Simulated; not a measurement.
A series of calculations on O₃₂Mg₃₃

**1. Relaxation**

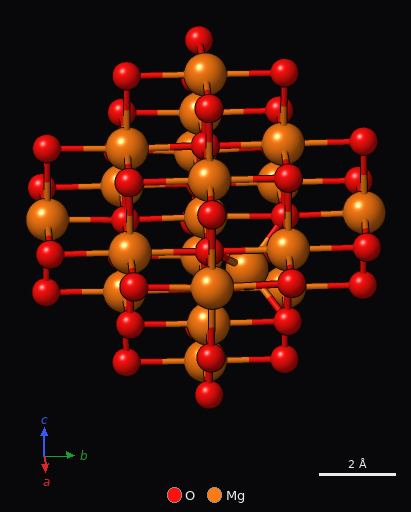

A defect cell of composition O$_{32}$Mg$_{33}$ (cell charge +1), before the relaxation. A ball-and-stick model of the atoms within 5.0 Å of the atom that moves most (axes of the cell of the calculation (origin shifted)), seen from a free direction.

All numbers below come from an electronic-structure code, DFT, PBEsol, PAW, plane waves.

Set-up: plane-wave cutoff 420 eV; k-point mesh 1 × 1 × 1; mesh shifted by (0.25, 0.25, 0.25); collinear spin; atoms relaxed in a fixed cell; force threshold 0.03 eV/Å; at most 80 steps.

```xyz
65
Lattice="8.4288 0.0000 0.0000 0.0000 8.4288 0.0000 0.0000 0.0000 8.4288" Properties=species:S:1:pos:R:3 pbc="T T T"
O     2.0842    0.0189    8.4214
O     2.1036    8.4161    4.1876
O     2.1242    4.2220    8.4279
O     2.1208    4.2386    4.2052
O     6.3202    8.3992    8.4121
O     6.3207    8.4232    4.2293
O     6.3330    4.2092    0.0193
O     6.2965    4.1981    4.2193
O     8.3890    2.0625    8.4092
O     8.3973    2.0977    4.1791
O     0.0169    6.3308    8.3985
O     0.0051    6.3077    4.1905
O     4.2160    2.1064    8.4267
O     4.1875    2.1179    4.2063
O     4.2466    6.3085    8.4271
O     4.2011    6.3061    4.2233
O     8.4107    0.0040    2.1171
O     8.4174    0.0082    6.3402
O     8.3761    4.2005    2.1109
O     0.0255    4.1948    6.3197
O     4.1919    0.0042    2.1094
O     4.2188    8.4070    6.3025
O     4.2270    4.1953    2.1159
O     4.1882    4.2187    6.3081
O     2.1000    2.0872    2.0969
O     2.0771    2.1220    6.3149
O     2.1014    6.3063    2.1164
O     2.0928    6.3292    6.3384
O     6.3141    2.0452    2.0905
O     6.3448    2.0672    6.3099
O     6.3331    6.3048    2.1221
O     6.3084    6.3116    6.3540
Mg    8.4210    0.0006    0.0183
Mg    0.0321    0.0102    4.2127
Mg    0.0030    4.1779    0.0237
Mg    8.3957    4.1759    4.1761
Mg    4.2302    8.4029    0.0128
Mg    4.1955    0.0053    4.2314
Mg    4.2294    4.2120    8.4054
Mg    4.2283    4.2098    4.2352
Mg    2.1279    2.1178    0.0030
Mg    2.1013    2.1274    4.2348
Mg    2.1076    6.3412    8.4217
Mg    2.0968    6.3448    4.2481
Mg    6.3721    2.1093    0.0025
Mg    6.3348    2.0747    4.1591
Mg    6.3161    6.3021    0.0209
Mg    6.3350    6.3518    4.2064
Mg    2.1194    8.3954    2.0969
Mg    2.1252    0.0300    6.3025
Mg    2.1082    4.2312    2.1041
Mg    2.1123    4.1889    6.3330
Mg    6.3582    8.4245    2.1037
Mg    6.3236    0.0115    6.3255
Mg    6.3017    4.2162    2.1081
Mg    6.3113    4.2263    6.3206
Mg    0.0268    2.1346    2.0897
Mg    8.4283    2.0986    6.2856
Mg    0.0086    6.3540    2.1118
Mg    0.0042    6.3556    6.3276
Mg    4.2347    2.0955    2.1001
Mg    4.2288    2.1179    6.3332
Mg    4.2177    6.3008    2.1005
Mg    4.1913    6.3129    6.3231
Mg    3.1562    3.1695    3.1895
```

### What does the optimiser find from here?

Over 5 geometry steps the energy falls by 8.064 eV per cell of the calculation. The largest force component goes from 6.2 to 0.019 eV/Å. The largest move is that of Mg42, 0.45 Å along [−1 −1 1]. By element the largest moves are Mg 0.45 Å, O 0.09 Å. The lattice vectors keep their values. Near-neighbour distances that change, for instance: Mg42–Mg65 1.814 → 2.281 Å, Mg40–Mg65 1.823 → 2.281 Å, Mg51–Mg65 1.845 → 2.280 Å, Mg61–Mg65 1.872 → 2.281 Å. Bond angles that change, for instance: O25–Mg51–O27 179.6° → 161.5°, O3–Mg51–O4 179.2° → 161.4°, O4–Mg40–O8 178.7° → 161.6°.

History of the run:

```
step  E − E(0), meV/atom  largest force component, eV/Å
   0                0.00                         6.1656
   1              -73.69                         3.6282
   2             -118.52                         1.0519
   3             -124.05                         0.0526
   4             -124.05                         0.0529
   5             -124.07                         0.0186
```

The end point in the same view:

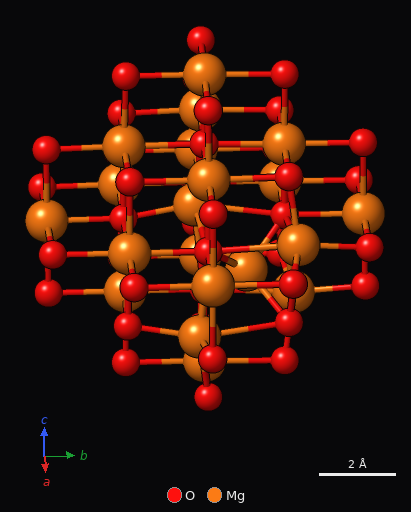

Limits of the set-up: the periodic images lie only 8.4 Å apart, so the values are limited by the cell's size; the cell is charged, on a uniform background, and energies carry no finite-size correction.

**2. Relaxation**

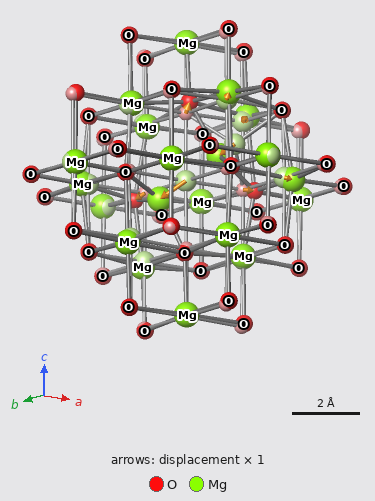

A relaxation of a defect cell of composition O32Mg33 (cell charge −1). The starting structure is drawn faded, the final one solid; orange arrows show the displacements, at their true length.

Style: ball-and-stick. Shown: the atoms within 5.0 Å of the atom that moves most (axes of the cell of the calculation (origin shifted)), from a free direction.

Method: DFT, PBEsol, PAW, plane waves. Set-up: plane-wave cutoff 420 eV; k-point mesh 1 × 1 × 1; mesh shifted by (0.25, 0.25, 0.25); collinear spin; atoms relaxed in a fixed cell; force threshold 0.03 eV/Å; at most 80 steps.

What did the optimiser do to the structure, and how much energy did it gain?

Answer. The largest move is that of a Mg atom, 0.95 Å along [−1 1 −1]. By element the largest moves are Mg 0.95 Å, O 0.39 Å. The cell stays as it was. Among the contacts that change: Mg–O 2.101 → 3.089 Å, Mg–O 2.144 → 2.976 Å, Mg–Mg 1.814 → 2.402 Å, Mg–O 1.790 → 2.343 Å. Near contacts open, among them: Mg–O (2.10 → 3.09 Å), Mg–O (2.12 → 3.09 Å), Mg–O (2.14 → 2.98 Å). Bond angles that change, for instance: Mg–O–Mg 127.7° → 95.1°, Mg–O–Mg 123.5° → 153.0°, Mg–O–Mg 124.2° → 95.1°. Over 15 geometry steps the energy falls by 9.056 eV per cell of the calculation. Largest force component: 6.1 eV/Å at the start, 0.02 eV/Å at the end.

Limits of the set-up: the periodic images lie only 8.4 Å apart, so the values are limited by the cell's size; the cell is charged, on a uniform background, and energies carry no finite-size correction.

**3. Defect**

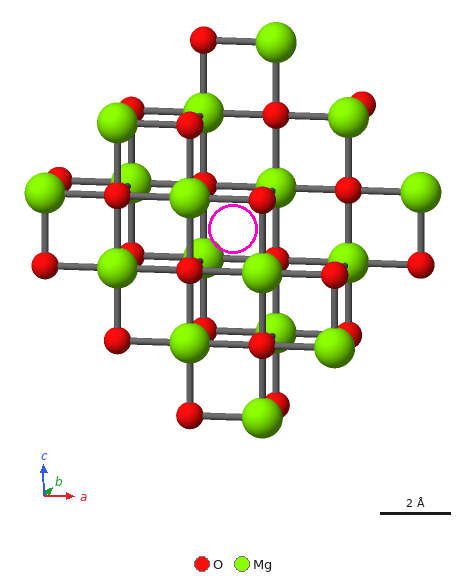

Perfect MgO. The picture is a ball-and-stick view of the atoms within 6.0 Å of one point, in a slice 3.4 Å thick across the line of sight, seen slightly off an axis.

Method: DFT, PBEsol, PAW, plane waves. (plane-wave cutoff 420 eV; k-point mesh 1 × 1 × 1; mesh shifted by (0.25, 0.25, 0.25); collinear spin) Fermi-Dirac smearing of 0.01 eV. A uniform background neutralises the charged cell. The axes drawn are those of the host's conventional cell.

An extra magnesium atom is put between the host's atoms (an interstitial) at the ringed place, in charge state −1. The supercell has 64 sites, and the atoms are relaxed at the host's cell.

> How do the neighbours respond?

The Mg atom starts at a place that has, in the undisturbed host, about 4 Mg at 1.82 to 1.83 Å, 4 O at 1.82 to 1.83 Å around it and ends with 3 O at 1.87 to 1.90 Å, 1 Mg at 2.22 Å. Of the host's atoms, a magnesium atom moves furthest from its site, by 0.99 Å. The Mg atom itself moves about 0.61 Å from where it was put, the exact value depending on how a shift of the host is counted. The cell's net moment is 0.99 μB.

The relaxed defect, seen from the same direction:

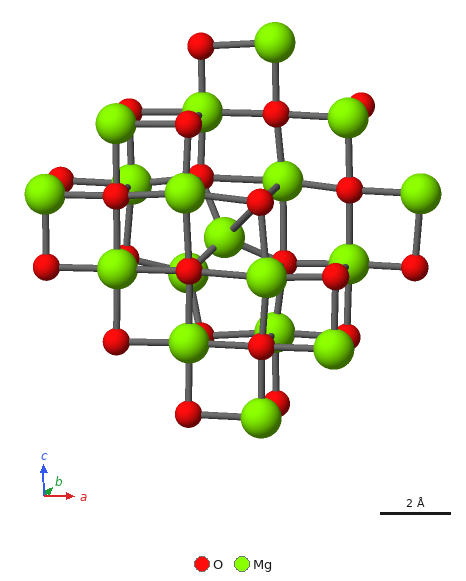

Limits of the set-up: the periodic images lie only 8.4 Å apart, so the values are limited by the cell's size; the cell is charged, on a uniform background, and energies carry no finite-size correction.

Of two timed runs behind this (PBEsol relaxation; inputs of 65 atoms), the shorter took 6.2 s of wall time and the longer 20 s, on one NVIDIA GB300 GPU, with 8 threads of Arm Neoverse V2. Launch command: `dft run in.yaml --threads 8 --pin off --max-ram 118750MiB --runs-dir r --events-out ev --progress --plain --backend cuda --devices 0,`. The machines were shared, so the times are rough. The program was a development build.
